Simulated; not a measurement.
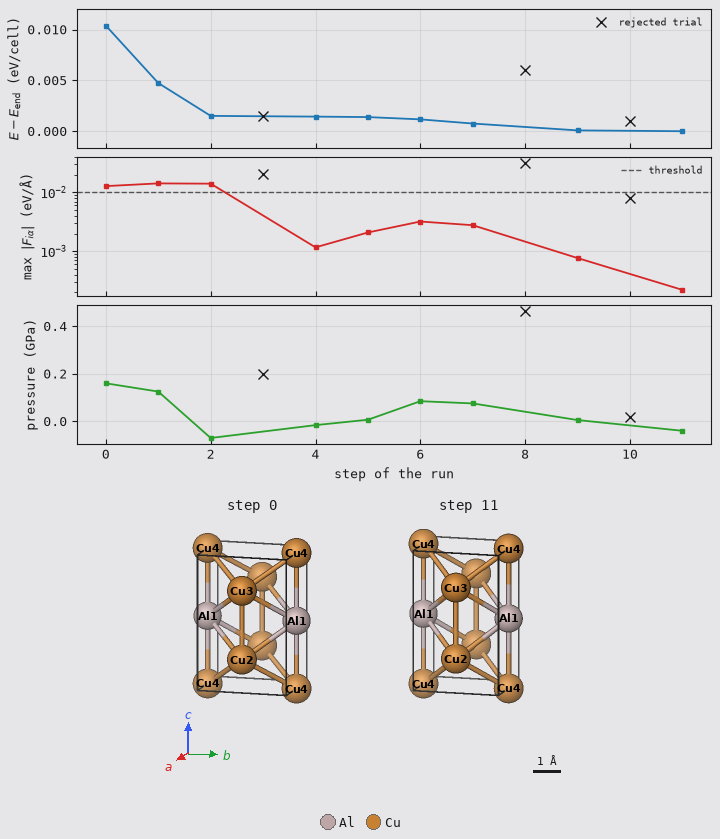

First and last geometry of a relaxation of solid AlCu3 (a generated structure, set up in Pmmm), with the history of the run. Style: ball-and-stick. Shown: the cell of the calculation, slightly off an axis.

Method: DFT PBE, scalar-relativistic, plane waves, PAW.

The input:
```yaml
crystal:
  lattice:
    - [2.7680622223, 0.0, 0.0]
    - [0.0, 3.4896745418, 0.0]
    - [0.0, 0.0, 5.2205140603]
  atoms:
    - { symbol: Al, position: [0.5, 0.0, 0.5] }
    - { symbol: Cu, position: [0.0, 0.5, 0.2464124655] }
    - { symbol: Cu, position: [0.0, 0.5, 0.7535875345] }
    - { symbol: Cu, position: [0.5, 0.0, 0.0] }
basis:
  ecutwfc: 420
kpoints:
  mp_grid: { grid: [16, 14, 10] }
hamiltonian:
  xc: pbe
scf:
  occupations: { method: gaussian, width: 0.1 }
output:
  forces: true
  stress: true
  eigenvalues: true
relax:
  adjacent_minimum: "off"
  f_tol: 0.01
  max_steps: 80
  cell: { stress_tol: 0.05 }
```

Run as
```bash
dft run input.yaml --threads 1 --pin off --max-ram 3072MiB --backend cpu --events-out ev --progress --plain --runs-dir out
```

### Read the history and describe the run.

The run was cut off at its time limit before the program reported convergence, but its last step already meets the force threshold: the largest component is 0.00022 eV/Å against 0.01 eV/Å. The pressure is within 0.04 GPa of its target. The energy falls by 10.4 meV per cell of the calculation in 8 accepted moves (11 points after the start). The largest force component goes from 0.013 to 0.00022 eV/Å. Pressure: 0.16 GPa at the start and −0.04 GPa at the end. The line search rejected the trial steps at points 3, 8, 10 of the run, counted from 0. The atoms keep their places relative to the cell (all moves are under 0.005 Å). The drawn cell changes at constant volume: a 2.768 → 2.800 Å (+1.1 %), b 3.490 → 3.343 Å (−4.2 %), c 5.221 → 5.387 Å (+3.2 %). Among the contacts that change: Cu2–Cu3 2.648 → 2.738 Å, Al1–Cu4 2.610 → 2.693 Å, Cu2–Cu3 (another image) 2.573 → 2.648 Å, Cu2–Cu2 2.768 → 2.800 Å. The space group stays Pmmm (No. 47).

Run time: the PBE cell relaxation behind this (4 atoms in its input) was stopped at its time limit after 9.5 min of wall time on one thread of Arm Neoverse V2, with a peak memory of 0.77 GiB. The host was shared, so the time is rough. The program was a development build.
